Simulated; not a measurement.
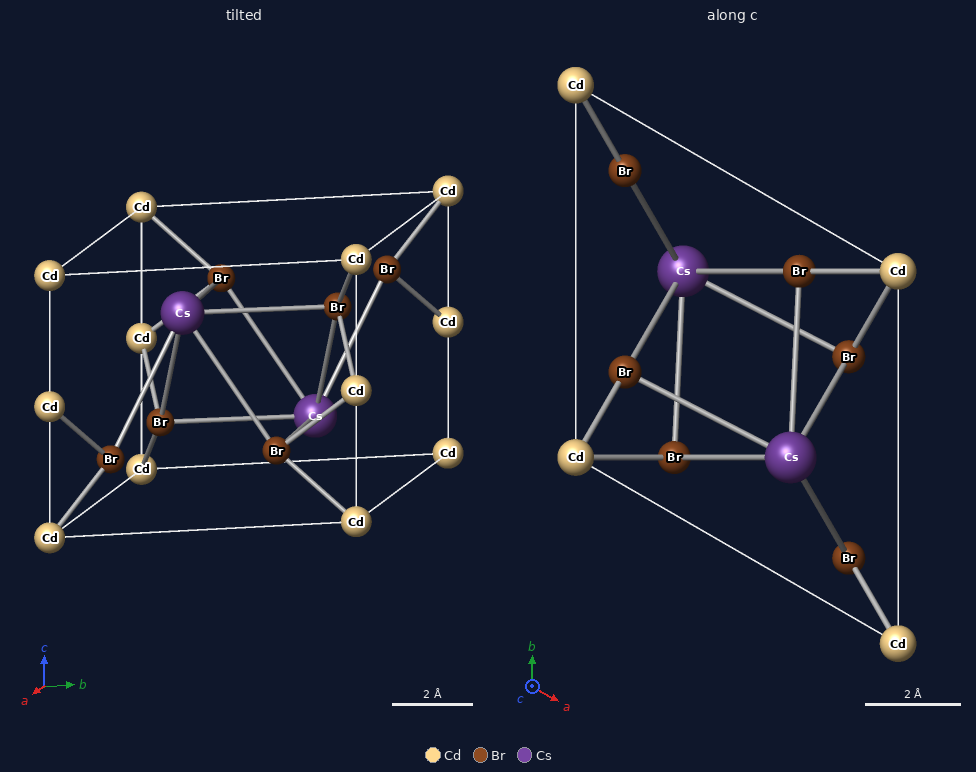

We look at a ball-and-stick model of the crystal slightly off an axis and along the c axis. The wireframe shows the conventional unit cell. Cell: a = 7.91 Å, b = 7.91 Å, c = 6.77 Å, α = 90.00°, β = 90.00°, γ = 120.00°.

Provenance: a generated cell, made by putting these elements into a known structure type (the compound may or may not exist in this form); not relaxed. A calculation with the program used it as input.

Summary of the structure:

The stoichiometry is CsCdBr$_{3}$. Space group P6_3/mmc (No. 194), lattice primitive hexagonal. It has 10 atoms to the cell (2 Cs, 2 Cd, 6 Br). Cd is linked to six Br in a distorted octahedral arrangement at about 2.7 Å. Br is linked to four Cs and two Cd in a distorted octahedral arrangement (about 4.0 to 4.2 Å to Cs, 2.7 Å to Cd). The Cs atoms are each bonded to twelve Br in an anticuboctahedral arrangement at about 4.0 to 4.2 Å. With all bonds counted the structure is a three-dimensional framework. Leaving out the bonds to Cs, what remains is CdBr3 chains along [001].

Theory: DFT, PAW plane waves, r2SCAN. Numerical settings: a cutoff energy of 500 eV, k-points about 0.23 Å⁻¹ apart, Fermi-Dirac smearing of 0.017 eV, no spin polarisation.

What is the electronic character?

An insulator at this level, with a gap of 3.95 eV on the k-mesh.

Give the Bader charge of each element.

Cs +0.89 e; Cd +1.07 e; Br -0.66 e.

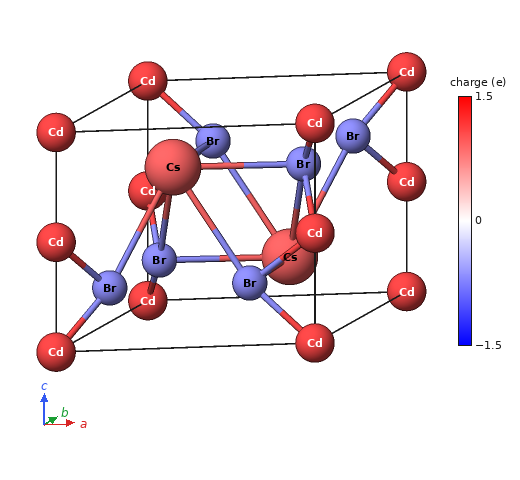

The atoms coloured by those charges. The run's cell of 10 atoms is drawn, so axes and origin can differ from the first picture.

Does this geometry sit at a stationary point of the energy?

No. The largest force is 1.02 eV/Å, on Br. The pressure is 2.0 GPa, so the cell would expand.

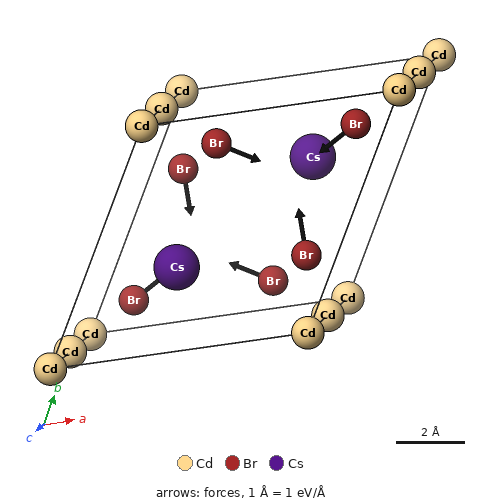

The forces as arrows. The run's cell of 10 atoms is drawn, so axes and origin can differ from the first picture.

The run behind this (10 atoms in its input) took 2.9 min (wall time) on one thread (processor not recorded). The program was a development build.
